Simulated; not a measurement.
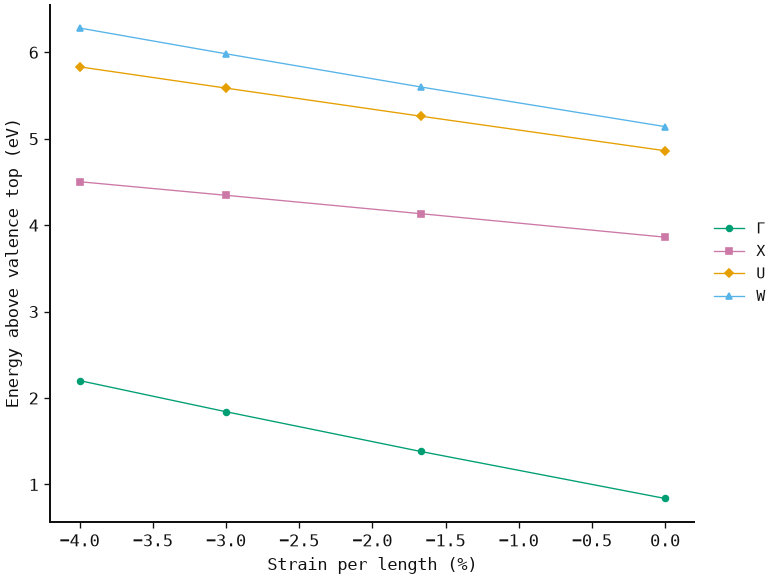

Lowest conduction level at each named k point, counted from the valence-band top at W. The names follow the standardised cell of this lattice; in reduced coordinates of the cell that was run, X is (0.5, 0, 0.5), U is (0.625, 0.25, 0.625) and W is (0.5, 0.25, 0.75).

System: fluorite-type SnO₂, space group Fm-3m, 3 atoms in the primitive cell, relaxed with r2SCAN; unstrained, cubic a = 5.067 Å. All lengths are scaled by the strain listed; symmetry fixes the atoms. Points keep the names and reduced coordinates of the unstrained primitive cell. Method: r2SCAN, built-in PAW set, no spin polarisation, no spin-orbit coupling, 8×8×8 k mesh, 500 eV cutoff.

**How does each level move from −4 % to 0 %?**

Γ falls by 1.36 eV, X falls by 0.64 eV, U falls by 0.97 eV and W falls by 1.14 eV.

**Which of these conduction levels is lowest, and does that change?**

The lowest is the one at Γ, over the whole range, so among these points the gap stays indirect.

**How fast do the levels move with strain?**

Straight lines through the points have slopes of −341 at Γ, −160 at X, −243 at U and −285 at W (meV for each 1 % of strain).

The values:
| strain | Γ (eV) | X (eV) | U (eV) | W (eV) |
| --- | --- | --- | --- | --- |
| −4 % | 2.20 | 4.50 | 5.83 | 6.28 |
| −3 % | 1.84 | 4.35 | 5.59 | 5.98 |
| −1.67 % | 1.38 | 4.13 | 5.26 | 5.60 |
| 0 % | 0.84 | 3.86 | 4.86 | 5.14 |

The PAW data sets were made with another functional. LDA, GGA and most meta-GGA functionals understate gaps. The cell was built by a generator and needn't be a form met in nature. The usual form of SnO2 is rutile.

Time and hardware: 4 timed runs behind this (r2SCAN single point; inputs of 3 atoms) took 1.2 to 9.6 s of wall time each, on 2 to 4 threads of Intel Xeon at 2.7 GHz (where recorded). Some hosts were shared, and the program was a development build.
